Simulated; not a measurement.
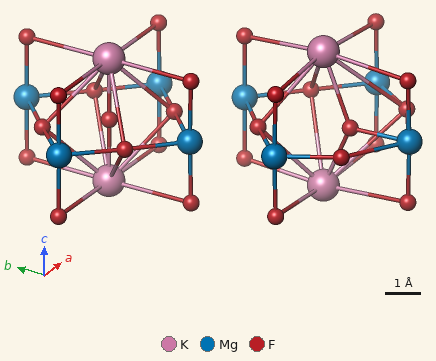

Two geometries of a defect cell of composition K₈Mg₈F₂₅, drawn at one scale. One is the start of a relaxation, the other its converged end. Style: ball-and-stick. Shown: the atoms within 4.2 Å of the atom that moves most (axes of the conventional cell (2 times the calculation's cell) (origin shifted)), from a free direction. Lengths and directions refer to the drawn axes.

Method: DFT, PBEsol, PAW, plane waves. Settings: plane-wave cutoff 420 eV; k-point mesh 1 × 1 × 1; mesh shifted by (0.25, 0.25, 0.25); collinear spin; atoms relaxed in a fixed cell; force threshold 0.03 eV/Å; at most 80 steps.

**Which one is relaxed?**

The right one is the relaxed one. The largest move is that of an F atom, 0.86 Å roughly along −b. Largest moves by element: F 0.86 Å, K 0.24 Å, Mg 0.09 Å. The lattice vectors keep their values. Some distances before and after: F–Mg 2.774 → 1.960 Å, F–K 2.821 → 3.439 Å, F–K 2.842 → 3.435 Å, F–K 2.788 → 3.346 Å. New near contacts form: F–Mg (2.77 → 1.96 Å). Among the angles between lasting bonds that change: K–F–K 178.0° → 130.3°. After 9 geometry steps the energy has fallen by 2.737 eV per cell of the calculation. The largest force component goes from 4.6 to 0.012 eV/Å. The run took 30 s on 8 threads of Intel(R) Xeon(R) 6975P-C, peak memory 1.4 GiB.

Limits of the set-up: the periodic images lie only 8.0 Å apart, so the values are limited by the cell's size.
